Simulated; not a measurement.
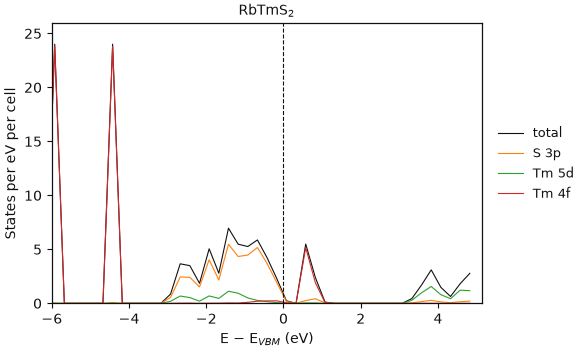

Density of states of RbTmS2, space group P1, 4 atoms in the cell, a cell with substituted atoms. DFT with r2SCAN, PAW plane waves, U = 7.1 eV, J = 0.54 eV on Tm f, no spin polarisation, 6×5×3 k mesh, 500 eV cutoff, Fermi-Dirac smearing of 0.1 eV. Energies are counted from the top of the valence band. The partial curves are projected on Löwdin-orthogonalised atomic shells.

There is a gap; over the k points computed it is 0.60 eV. By projected weight, the top eV of the valence band is S 3p (90 %); the bottom eV of the conduction band is Tm 4f (90 %). The gap is of charge-transfer type, from anion p to metal f states. The upper group of valence states starts about 2.9 eV under the valence-band top, with a gap beneath it; it holds about 12 electrons a cell. Over the range shown, the centre of the Tm 4f weight lies 4.4 eV below the valence-band top, and about 85 % of the shell is filled.

The open f shell carries no moment in this run, so this isn't likely the ground state. This magnetic state lies 786 meV an atom above the lowest one found. The structure was built from a prototype or by substitution, so it need not be a known phase. The atoms aren't at rest in this cell (largest force 0.4 eV/Å), so the relaxed material can differ. Spin-orbit coupling is left out, which matters for Tm.

Timing: the run behind this (4 atoms in its input) took 3.5 min of wall time on one thread (processor not recorded). The program was a development build.
